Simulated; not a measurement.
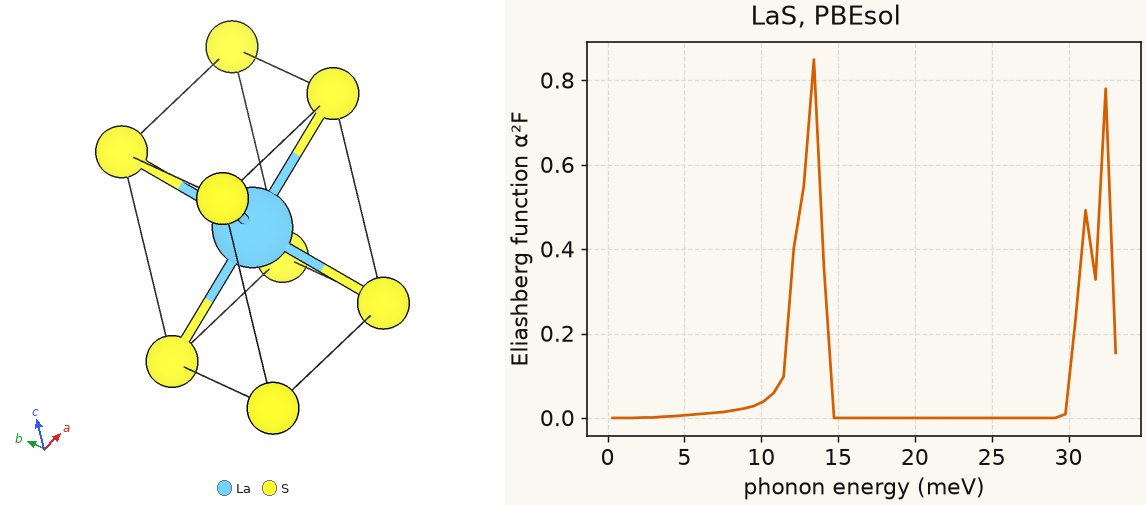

The picture above shows the Eliashberg function α²F against phonon energy for LaS, space group Fm-3m (No. 225) (cell built by us, not taken from a database). The cell is drawn beside the plot.

Structure:
```
CELL_PARAMETERS angstrom
0.00000 2.90266 2.90266
2.90266 0.00000 2.90266
2.90266 2.90266 0.00000
ATOMIC_POSITIONS crystal
La 0.50000 0.50000 0.50000
S 0.00000 0.00000 0.00000
```

Calculation: plane-wave density functional theory, PAW datasets, Methfessel-Paxton smearing 0.2 eV: Eliashberg function alpha2F from a displaced supercell, averaged over each step of the axis. Level: PBEsol, no spin polarisation.

PAW set soft_2; wave cutoff 420 eV; k mesh 10×10×10; supercell (2, 2, 2); fine mesh 20×20×20.

Question: Where are the peaks of the Eliashberg function, and where does it end?

Answer: The strongest peak lies near 13.4 meV, with others near 31.1 and 32.4 meV; the spectrum ends near 33.4 meV.

Caveats: no spin-orbit coupling, which matters for these elements; not converged in the fine mesh; small supercell, couplings not converged in it.

Timing: a run of the PBEsol phonon calculation behind this took 50 s on 8 threads of Intel Xeon Platinum 8259CL (Skylake/Cascade Lake), with a peak memory of 2.2 GiB. Command: `dft run input.yaml --threads 8 --pin off --max-ram 15360MiB --backend cpu --events-out ev --progress --plain --runs-dir out`. The host was shared with other jobs. The program was a development build.
